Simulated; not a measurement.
Input

```
crystal:
  lattice:
    - [3.8929549954, 0.0, 0.0]
    - [0.0, 3.8929549954, 0.0]
    - [0.0, 0.0, 4.9183214469]
  atoms:
    - { symbol: Hf, position: [0.5, 0.0, 0.1740878165] }
    - { symbol: Hf, position: [0.0, 0.5, 0.8259121835] }
    - { symbol: "N", position: [0.0, 0.0, 0.0] }
    - { symbol: "N", position: [0.5, 0.5, 0.0] }
basis:
  ecutwfc: 420
  ecutrho_ratio: 4
kpoints:
  mp_grid: { grid: [10, 10, 8] }
hamiltonian:
  xc: pbe
scf:
  occupations: { method: gaussian, width: 0.05 }
output:
  forces: true
  stress: true
  eigenvalues: true
  write_density: true
  write_potential: true
  elf: true
  volumetric_format: npy
relax:
  f_tol: 0.01
  max_steps: 40
  cell: { stress_tol: 0.1, fix: [volume] }
```

Run with:

```sh
dft run input.yaml --threads 2 --pin off --max-ram 2662MiB --backend cpu --events-out ev --progress --plain --runs-dir out
```

Below, planes, directions and counts refer to the conventional cell (a = 3.88 Å, b = 3.88 Å, c = 4.96 Å, α = 90.00°, β = 90.00°, γ = 90.00°).

The fields are those of the run's last geometry, not of the input's.

Space group P4/nmm; started from the PbO prototype, which need not be the ambient phase; changed on purpose from its base cell (volume × 1.040); computed pressure about −2 GPa in this cell.

These are results of an electronic-structure code, DFT PBE, scalar-relativistic, plane waves, PAW, not measurements.

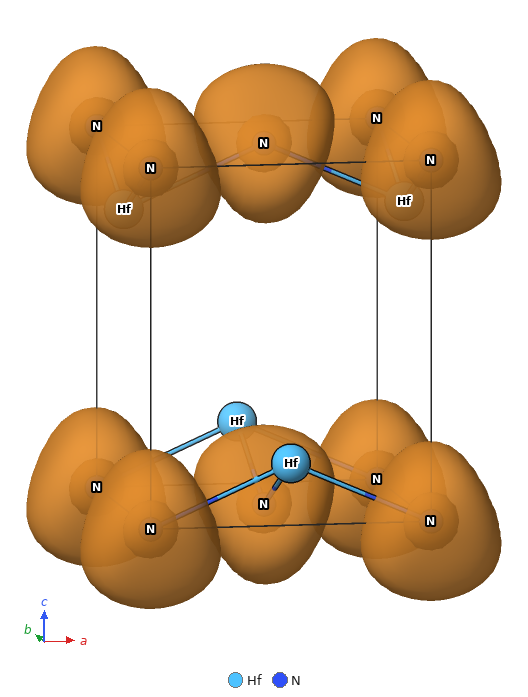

HfN. Isosurface of the electron localisation function at 0.6 (orange), seen slightly off an axis. Only the valence region is drawn (cores and ρ < 0.01 e/Å³ removed). Sticks mark near contacts.

### Where are the electrons localised?

At this value the surface marks out two regions wrapped around N (the valence shell of each), counted in one cell of 4 atoms. Regions shared between cells count once.

Values along some short contacts:
Hf–N (2.12 Å): the ELF peaks at about 0.85 in the valence shell of N, 0.6 Å from its nucleus, and is about 0.25 at the midpoint: no shared electron pair shows on this line.

### Does the calculation make it a metal, or give it a gap?

It is metallic or semimetallic at this level of theory: no gap opens.

Run time: the PBE fixed-volume relaxation behind this (4 atoms in its input) took 43 s of wall time on 2 threads of Arm Neoverse V2, with a peak memory of 0.51 GiB. The host was shared, and the program was a development build.
